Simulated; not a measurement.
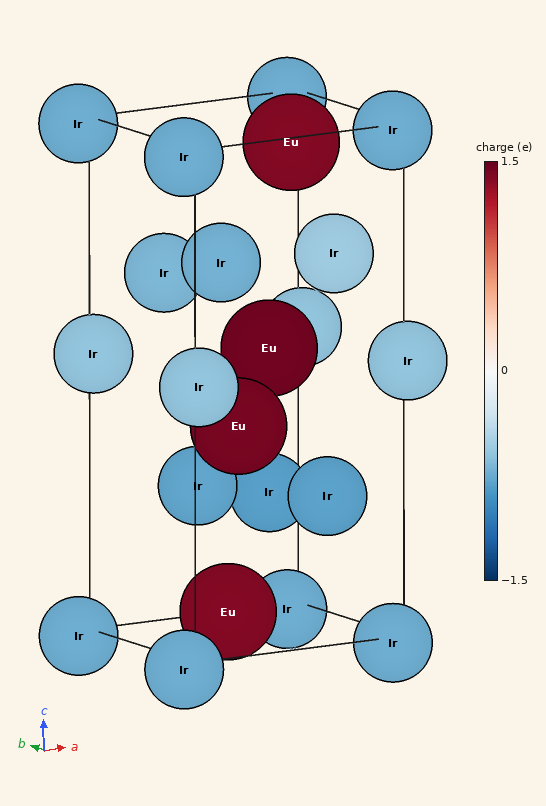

A spheres-only rendering, viewed slightly off an axis. The parallelepiped is the cell (the run's own, in a reduced setting). The atoms of this EuIr₂ cell are coloured by their Bader charge.

Setup: DFT, PAW plane waves, PBE; a kinetic-energy cutoff of 420 eV, k-points about 0.32 Å⁻¹ apart, Fermi-Dirac smearing of 0.1 eV, no spin polarisation (a spin-restricted run, not always the ground state). The pressure of the cell is -21 GPa.

Q: Which element is the most positive, and which the most negative?

A: Most positive: Eu; most negative: Ir. Charges: about Eu +1.4 to +1.5 e; Ir -0.8 to -0.5 e.

Where the cell comes from: a generated cell, made by substituting some atoms of a known structure, with the atoms shaken. No relaxation was applied. An electronic-structure calculation with the program was run on it.

At this level of theory the cell isn't at rest (stretched, at -21 GPa and force components up to 1.0 eV/Å), so its distances can differ from those at equilibrium, the more so the softer the solid.

Time and hardware: the run behind this (12 atoms in its input) took 6.2 min (wall time) on one thread (processor not recorded). The program was a development build.
